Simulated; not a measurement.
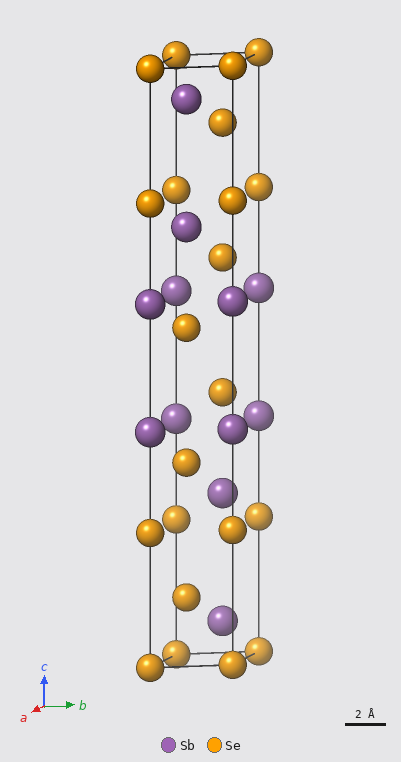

Drawn in the spheres-only manner and seen slightly off an axis. One conventional unit cell is framed, with atoms on its boundary repeated.

Sb2Se3, space group R-3m (No. 166), a = 4.228 Å, b = 4.228 Å, c = 30.441 Å, α = 90.00°, β = 90.00°, γ = 120.00°. The model was built from a structure type filled with these elements by a generator (whether the compound takes this form wasn't checked). The cell was then strained or its atoms displaced on purpose. The program was used for an electronic-structure calculation on it.

This one geometry was computed with an electronic-structure code (DFT, plane waves, PAW) at three levels of theory: HSE06, r2SCAN and PBE.

### Which level gives the highest pressure at this volume, and what does that say about its equilibrium volume?

Highest: PBE (-1.7 GPa), which points to the largest equilibrium volume. Lowest, with the smallest volume: HSE06 (-3.7 GPa). Levels within 0.5 GPa of each other can't be told apart.

### How does the band gap change with the level of theory?

PBE: a gap of 0.06 eV, indirect; r2SCAN: a gap of 0.24 eV, indirect; HSE06: a gap of 0.46 eV, indirect.

### Collect the results in a table.

| level | cutoff (eV) | k-mesh of the run's cell | gap (eV) | pressure (GPa) |
| --- | --- | --- | --- | --- |
| HSE06 | 420 | 4×4×4 | 0.46 | -3.7 |
| r2SCAN | 500 | 8×8×8 | 0.24 | -2.8 |
| PBE | 420 | 8×8×8 | 0.06 | -1.7 |

Gaps are taken on the k-mesh, the band path or extra points of each run.

Wall time of the runs with 5 atoms in the input: PBE single point, 9.9 s; r2SCAN single point, 18 s; HSE06 single point, 3.8 min. They ran on 4 threads of Intel Xeon at 2.7 GHz. Launch command: `dft run input.yaml --threads 4 --pin off --max-ram 4608MiB --backend cpu --events-out ev --progress --plain --runs-dir out`. The times give a sense of scale, and aren't a controlled comparison. The hosts were shared, so the times are rough. The program was a development build.
